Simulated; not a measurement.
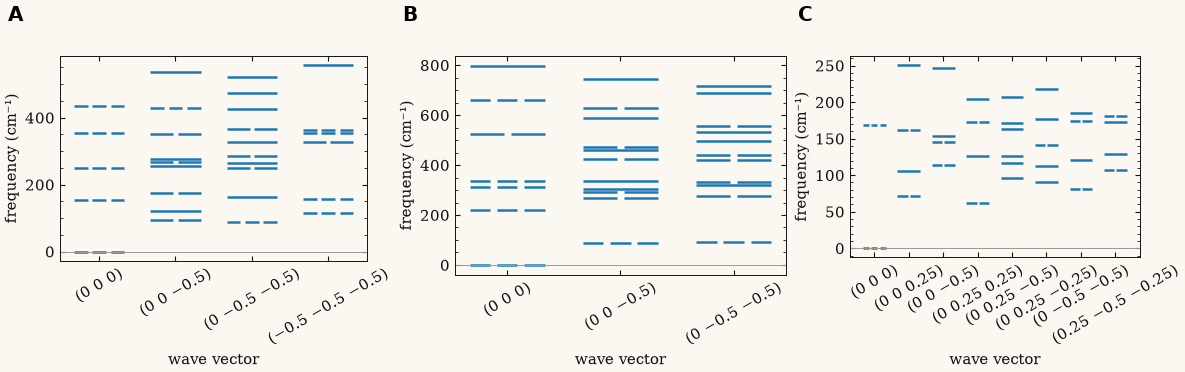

Each panel shows the phonon frequencies at several wave vectors (in fractions of the reciprocal vectors of the given cell) for one of these solids: Be₅Au, F-43m (No. 216), 9.5 Å³/atom; CaSe, Fm-3m (No. 225), 26.4 Å³/atom; Li₃BrO, Pm-3m (No. 221), 12.7 Å³/atom.

Method: harmonic phonon frequencies at the irreducible points of a q mesh with atoms at rest in the given cell, q in fractions of the reciprocal cell vectors, no long-range term at q = 0, imaginary frequencies are negative, the first points where there are many; plane waves with PAW datasets. Level: PBE, no spin polarisation.

### Match the panels to the solids.

A is Li₃BrO (modes from 0.0 to 556.6 cm⁻¹); B is Be₅Au (modes from 0.0 to 797.2 cm⁻¹); C is CaSe (modes from 0.0 to 250.7 cm⁻¹).

For Be₅Au, limits of the calculation: metal sensitive to the k mesh.

Time and hardware: 3 timed runs behind this (PBE phonon) took 5.6 to 15 min of wall time each, on one thread of Intel Xeon at 2.5 GHz (Skylake/Cascade Lake). The hosts were shared, so the times are rough. The program was a development build.
